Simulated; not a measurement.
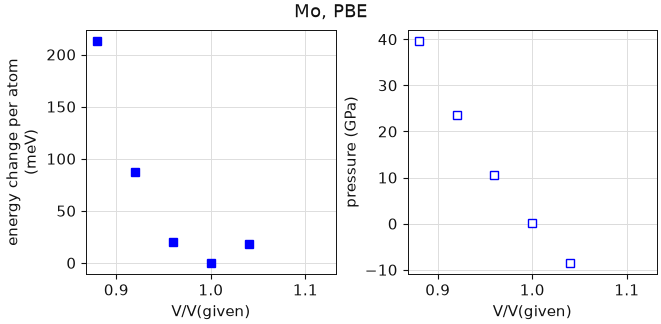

The picture above shows the energy change per atom and pressure against V/V(given) for Mo, space group P6/mmm (No. 191).

Cell as given: a = 4.669 Å, b = 4.669 Å, c = 2.563 Å, α = 90.00°, β = 90.00°, γ = 120.00°; 3 atoms.

How it was computed, with an electronic-structure code: plane-wave DFT, scalar-relativistic PAW made under PBE with cores redone for the functional, no dispersion; the given relaxed cell is scaled uniformly, energy at zero smearing counts from the unscaled cell, pressure at the given Fermi-Dirac smearing is positive in compression. Level: PBE, no spin polarisation.

- wave cutoff: 420 eV
- smearing width: 0.1 eV
- k mesh: 10×10×16

V(given) is 16.13 Å³/atom.

The points at V/V(given) 1.08 and 1.12 are left out of the plot. What values does the calculation give there?

| V/V(given) | energy change per atom (meV) | pressure (GPa) |
| --- | --- | --- |
| 1.08 | 68 | −15.47 |
| 1.12 | 143 | −21.09 |

Run times: 7 timed runs behind this (PBE equation of state; inputs of 3 atoms) took 8 to 12 s of wall time each (median 10 s), on one thread (processor not recorded). The program was a development build.
